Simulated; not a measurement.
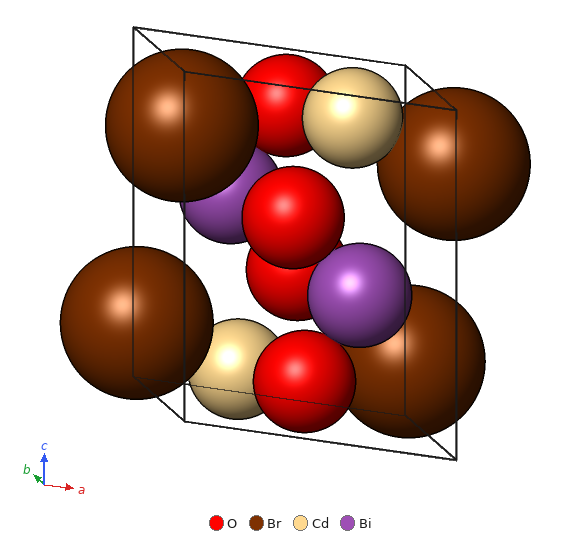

Drawn in the space-filling manner and seen slightly off an axis. One conventional unit cell is outlined, and atoms on its boundary appear in each equivalent place. Cell: a = 6.15 Å, b = 4.20 Å, c = 7.70 Å, α = 90.00°, β = 101.53°, γ = 90.00°.

About the cell: it is a generated cell, made by putting these elements into a known structure type (the compound may or may not exist in this form), and it is unrelaxed. It was the input of a calculation with the program.

Q: Explain the picture.

A: The structure is one of CdBiBrO2. The lattice is primitive monoclinic and the space group P2_1/m (No. 11). Atoms per cell: 10 (2 Cd, 2 Bi, 2 Br, 4 O).

Method used: unnamed code, DFT, PAW plane waves, HSE06. It ran with an energy cutoff of 420 eV, k-points about 0.52 Å⁻¹ apart, cold smearing of 0.26 eV, no spin polarisation.

Q: How large a gap does the method give, if there is one?

A: An insulator at this level, with a gap of 3.97 eV on the k-mesh.

Q: What charge does Bader's analysis assign to each element?

A: Cd +1.26 e; Bi +1.85 e; Br -0.62 e; O -1.26 to -1.22 e.

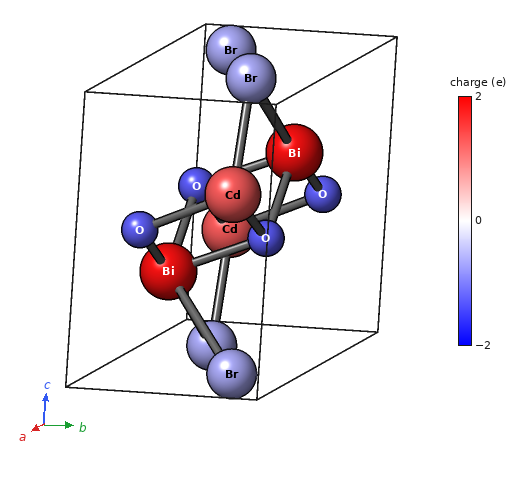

The atoms coloured by those charges. The run's cell of 10 atoms is drawn, so axes and origin can differ from the first picture.

Q: Is this an equilibrium geometry for the method given?

A: No. The largest force is 1.42 eV/Å. The pressure is -0.5 GPa. The stress isn't hydrostatic: its largest component is 2.5 GPa in size.

Time and hardware: the run behind this (10 atoms in its input) took 1.8 min of wall time on 2 threads (processor not recorded). The program was a development build.
